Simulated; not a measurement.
## Electronic structure of CoSi in real space

Input

```
crystal:
  lattice:
    - [2.6168231338, 0.0, 0.0]
    - [0.0, 2.6168231338, 0.0]
    - [0.0, 0.0, 6.271647444]
  atoms:
    - { symbol: Co, position: [0.0, 1.0, 0.0], spin: 2.0 }
    - { symbol: Si, position: [0.5, 0.5, 0.25] }
    - { symbol: Co, position: [0.0, 1.0, 0.5], spin: -2.0 }
    - { symbol: Si, position: [0.5, 0.5, 0.75] }
basis:
  ecutwfc: 420
kpoints:
  mp_grid: { grid: [16, 16, 7] }
hamiltonian:
  xc: pbe
scf:
  occupations: { method: gaussian, width: 0.1 }
  lower_state_search: "off"
output:
  forces: true
  stress: true
  eigenvalues: true
  populations: true
  write_density: true
  write_potential: true
  elf: true
  volumetric_format: npy
magnetization:
  spin_polarized: true
```

Launched as:

```sh
dft run input.yaml --threads 1 --pin off --max-ram 2560MiB --backend cpu --events-out ev --progress --plain --runs-dir out
```

Space group P4/mmm; started from the CuAu (L1_0) prototype, which need not be the ambient phase; the SCF solution may not be the lowest one; the program warned that a starting moment wasn't kept; spin-polarised, but the moments vanished.

Level of theory: DFT PBE, scalar-relativistic, plane waves, PAW.

Core electrons are frozen (PAW), and the valence fields are smoothed inside the atomic spheres.

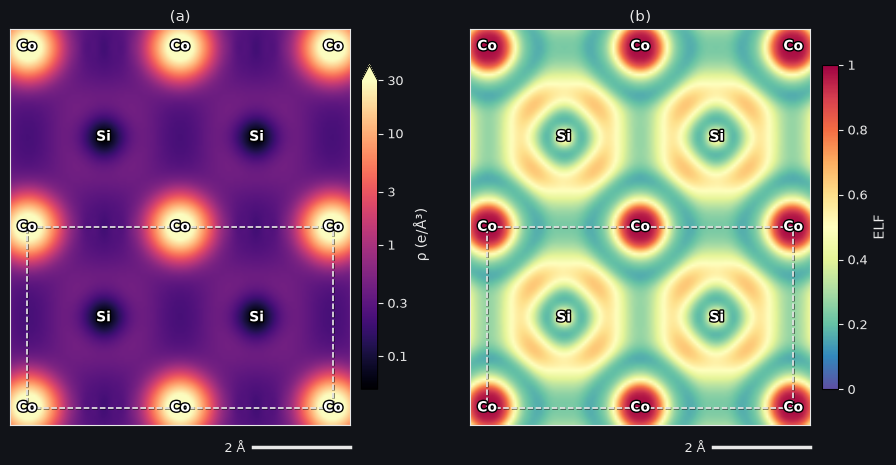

Figure 1. (a) valence electron density; (b) ELF on the (110) plane of the calculation cell.

Describe what can be read from this map.

Answer. The plane passes through Co and Si nuclei.
Co–Si (2.43 Å): ρ at the midpoint is about 0.4 e/Å³; the ELF peaks at about 0.65 in the valence shell of Si, 0.9 Å from its nucleus, and is about 0.45 at the midpoint.
Between the atoms the lowest density in this plane is 0.2 e/Å³.
The features right at Co lie inside the PAW spheres, where the map follows smoothed inner orbitals and isn't to be read closely.

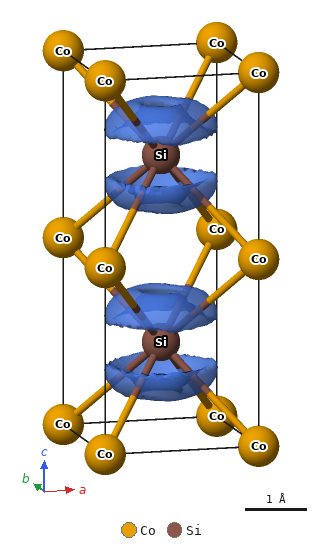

Figure 2. Isosurface of the ELF at 0.6 (blue), seen slightly off an axis. Core shells and regions of very low density are left out. Sticks mark near contacts.

Where are the electrons localised?

Answer. At this value the surface marks out four regions wrapped around Si (the valence shell of each), counted in one cell of 4 atoms. Regions shared between cells count once.

The PBE single point behind this (4 atoms in its input) needed 88 s on one thread of Arm Neoverse V1, with a peak memory of 0.55 GiB. The host was shared with other jobs. The program was a development build.
